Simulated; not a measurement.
# Ti$_{2}$AlC: what the fields show

```cif
data_structure
_symmetry_space_group_name_H-M 'P 1'
_symmetry_Int_Tables_number 1
_cell_length_a 3.0560
_cell_length_b 3.0560
_cell_length_c 20.6528
_cell_angle_alpha 90.000
_cell_angle_beta 90.000
_cell_angle_gamma 120.000
_cell_volume 167.04
loop_
_atom_site_label
_atom_site_type_symbol
_atom_site_fract_x
_atom_site_fract_y
_atom_site_fract_z
_atom_site_occupancy
Ti1 Ti 0.00000 0.00000 0.22212 1
Ti2 Ti 0.66667 0.33333 0.55545 1
Ti3 Ti 0.33333 0.66667 0.88878 1
Ti4 Ti 0.66667 0.33333 0.11122 1
Ti5 Ti 0.33333 0.66667 0.44455 1
Ti6 Ti 0.00000 0.00000 0.77788 1
Al1 Al 0.00000 0.00000 0.00000 1
Al2 Al 0.66667 0.33333 0.33333 1
Al3 Al 0.33333 0.66667 0.66667 1
C1 C 0.33333 0.66667 0.16667 1
C2 C 0.00000 0.00000 0.50000 1
C3 C 0.66667 0.33333 0.83333 1
```

Space group R-3m; started from the layered alpha-NaFeO2_166 prototype, which need not be the ambient phase; computed without spin polarisation.

These are results of DFT r2SCAN, scalar-relativistic, plane waves, PAW, not measurements.

In a PAW calculation such maps are meaningful between the atoms, not at the nuclei.

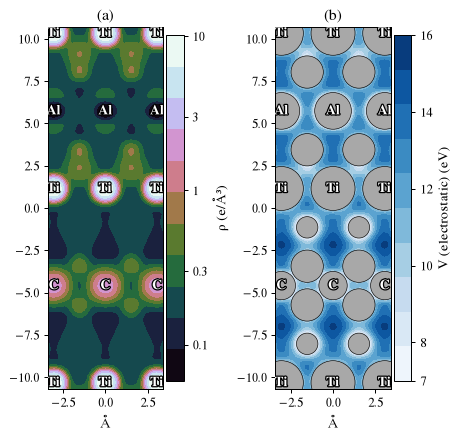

Figure 1. (a) valence pseudo-density; (b) electrostatic potential (local pseudopotential plus Hartree) felt by an electron on the (100) plane of the conventional cell. Grey discs cover the atomic cores in the potential map.

Read the bonding off the picture.

Answer. Atoms in the plane: Ti, Al and C.
Atoms just off the plane (Ti, 0.9 Å away, Al, 0.9 Å away and C, 0.9 Å away) can leave unmarked features too.
Al–Al (3.06 Å): ρ is about 0.16 e/Å³ halfway.
Between the atoms the lowest density in this plane is 0.11 e/Å³.
Outside the cores the potential energy rises away from the atoms and is highest about 2.0 Å from the nearest atoms; its zero is arbitrary.

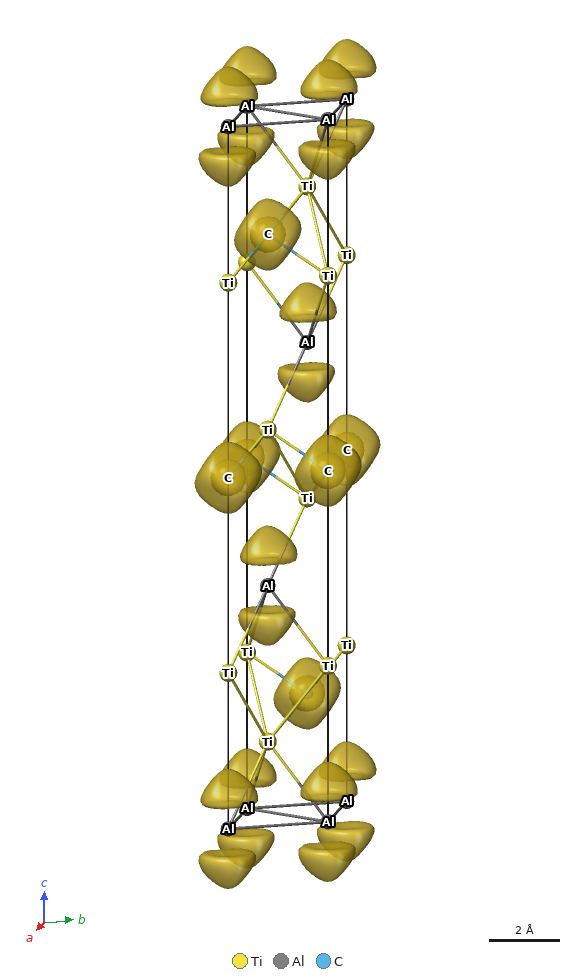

Figure 2. Isosurface of the electron localisation function at 0.7 (yellow), seen slightly off an axis. Only the valence region is drawn (cores and ρ < 0.01 e/Å³ removed). Sticks mark near contacts.

Where are the electrons localised?

Answer. The surface consists of three regions wrapped around C (the valence shell of each) and six pockets between the atoms, centred on no nucleus (multi-centre or interstitial), counted in one cell of 12 atoms. Regions shared between cells count once.


Ti–C (2.10 Å): the ELF peaks at about 0.80 in the valence shell of C, 0.7 Å from its nucleus, and is about 0.25 at the midpoint. Ti–Ti (2.89 Å): the ELF is about 0.20 at the midpoint: no shared electron pair shows on this line.

Does the calculation make it a metal, or give it a gap?

Answer. It has no gap at the Fermi level at this level of theory.

Time and hardware: the r2SCAN cell relaxation behind this (4 atoms in its input) needed 2.6 min on one thread of Intel Xeon 6975P-C (Granite Rapids), with a peak memory of 1.1 GiB. Launch command: `dft run input.yaml --threads 1 --pin off --max-ram 2560MiB --backend cpu --events-out ev --progress --plain --runs-dir out`. The host was shared, so the time is rough. The program was a development build.
